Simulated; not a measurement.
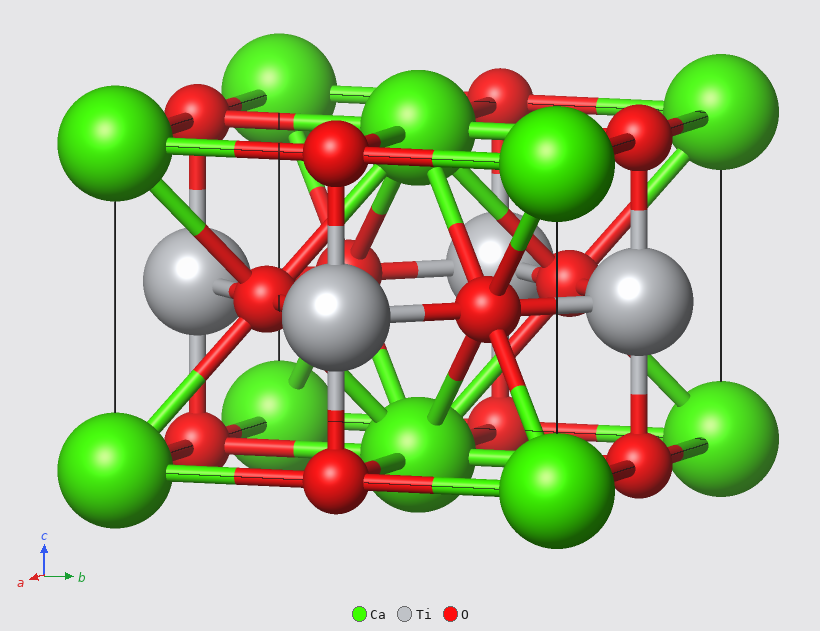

We look at a ball-and-stick model of the crystal slightly off an axis. One conventional unit cell is framed, with atoms on its boundary repeated.

CaTiO3, space group Cmmm (No. 65), a = 5.366 Å, b = 5.529 Å, c = 3.852 Å, α = 90.00°, β = 90.00°, γ = 90.00°. The structure comes from a structure type filled with these elements by a generator (whether the compound takes this form wasn't checked). The cell was then strained or its atoms displaced on purpose. It went into a calculation with the program.

This one geometry was computed with an electronic-structure code (DFT, plane waves, PAW) at three levels of theory: PBE, r2SCAN and HSE06. It was relaxed with r2SCAN and then strained.

Question: Which level gives the highest pressure at this volume, and what does that say about its equilibrium volume?

Answer: Highest: PBE (4.4 GPa), which points to the largest equilibrium volume. Lowest, with the smallest volume: HSE06 (-1.3 GPa). Levels within 0.5 GPa of each other can't be told apart.

Question: How does the band gap change with the level of theory?

Answer: PBE: a gap of 1.86 eV, indirect; r2SCAN: a gap of 2.25 eV, indirect; HSE06: a gap of 3.32 eV, indirect.

Question: Collect the results in a table.

Answer:
| level | cutoff (eV) | k-mesh of the run's cell | gap (eV) | pressure (GPa) |
| --- | --- | --- | --- | --- |
| PBE | 420 | 6×6×6 | 1.86 | 4.4 |
| r2SCAN | 500 | 6×6×6 | 2.25 | 0.1 |
| HSE06 | 420 | 4×4×4 | 3.32 | -1.3 |

Gaps are taken on the k-mesh, the band path or extra points of each run.

Wall-clock times with 5 atoms in the input: PBE single point, 2.7 s; r2SCAN single point, 7.3 s; HSE06 single point, 38 s. They ran on 2 threads (processor not recorded). Each time covers all that its run computed. The program was a development build.
